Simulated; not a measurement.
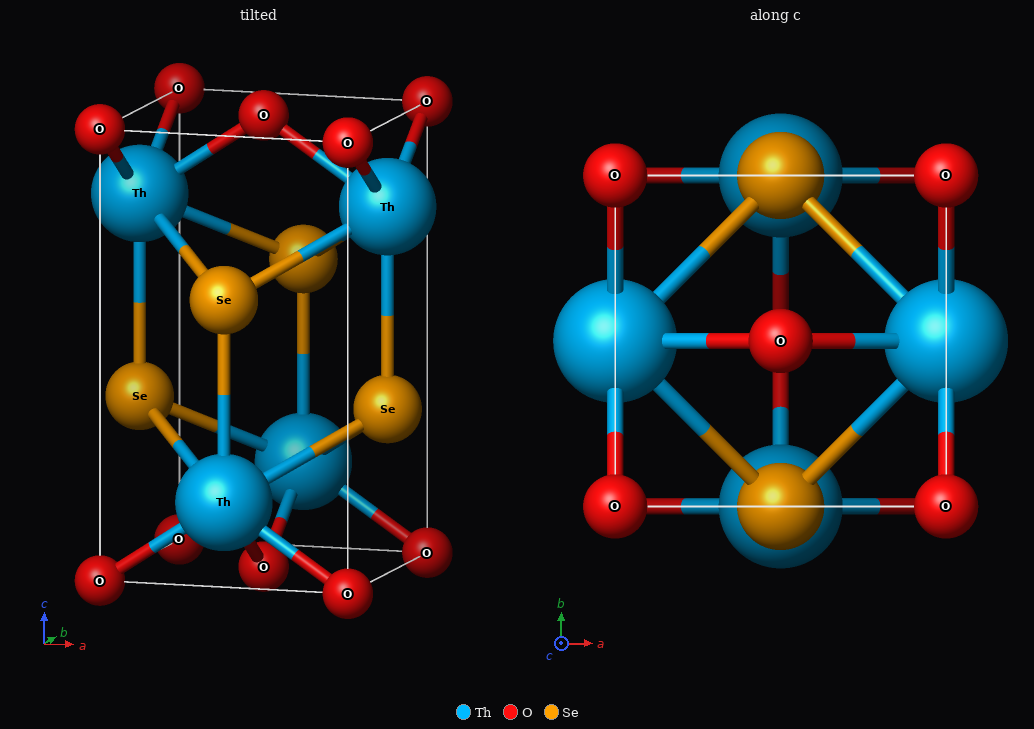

Ball-and-stick drawing of the structure, looking slightly off an axis and along the c axis. The edges of the conventional unit cell are marked.

- The stoichiometry is ThSeO.
- It belongs to space group P4/nmm (No. 129) and has a primitive tetragonal lattice.
- It belongs to the family called PbFCl type.
- Cell content 2 Th, 2 Se, 2 O; Z = 2.

Origin of the cell: a structure type known for this compound. It was relaxed at fixed volume with the program, DFT PBE, scalar-relativistic, plane waves, PAW.

The PBE fixed-volume relaxation behind this (6 atoms in its input) took 7.1 s of wall time on 8 threads of Arm Neoverse V1, with a peak memory of 0.66 GiB. The host was shared with other jobs. The program was a development build.
